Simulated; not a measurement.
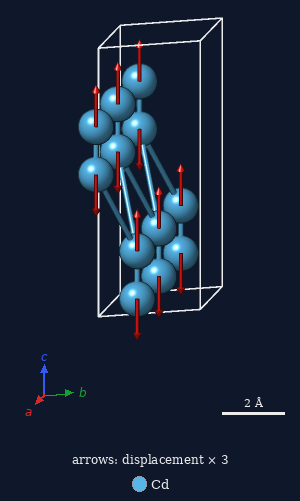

A relaxation of crystalline Cd (built on the O_194 type) (coarse preliminary run). The starting structure is drawn; red arrows show the displacements (the part carried along by the change of the cell is left out), magnified 3 times.

Style: ball-and-stick. Shown: the cell of the calculation, repeated 3 × 1 × 1 with one cell outlined, slightly off an axis.

Case: O type (P6_3/mmc, No. 194).

The calculation used DFT PBE, scalar-relativistic, plane waves, PAW. Set-up: plane-wave cutoff 420 eV; k-point mesh 6 × 6 × 2; occupations gaussian; smearing width 0.1 eV; no spin polarisation; cell and atoms relaxed; force threshold 0.04 eV/Å; at most 70 steps.

> What did the optimiser do to the structure, and how much energy did it gain?

The largest moves relative to the cell, 0.48 Å, are those of Cd atoms. The drawn cell changes at constant volume: a = b 3.511 → 3.052 Å (−13.1 %), c 9.014 → 11.927 Å (+32.3 %). Among the contacts that change: Cd–Cd 1.604 → 3.073 Å, Cd–Cd 3.511 → 3.052 Å, Cd–Cd 3.540 → 3.385 Å. Bond angles that change, for instance: Cd–Cd–Cd 145.1° → 148.6°. The space group stays P6_3/mmc (No. 194). The energy falls by 41.818 eV per cell of the calculation in 14 accepted moves (17 points after the start). Largest force component: 88 eV/Å at the start, 0.0014 eV/Å at the end. The pressure goes from 154.85 to 0.03 GPa. The line search rejected the trial step at point 6 of the run, counted from 0. At 2 points the geometry stayed and the basis and grid were re-selected for the new cell (energy shift of 21.9 meV per cell of the calculation at most each time).

The PBE cell relaxation behind this (4 atoms in its input) needed 68 s on one thread (processor not recorded). The program was a development build.
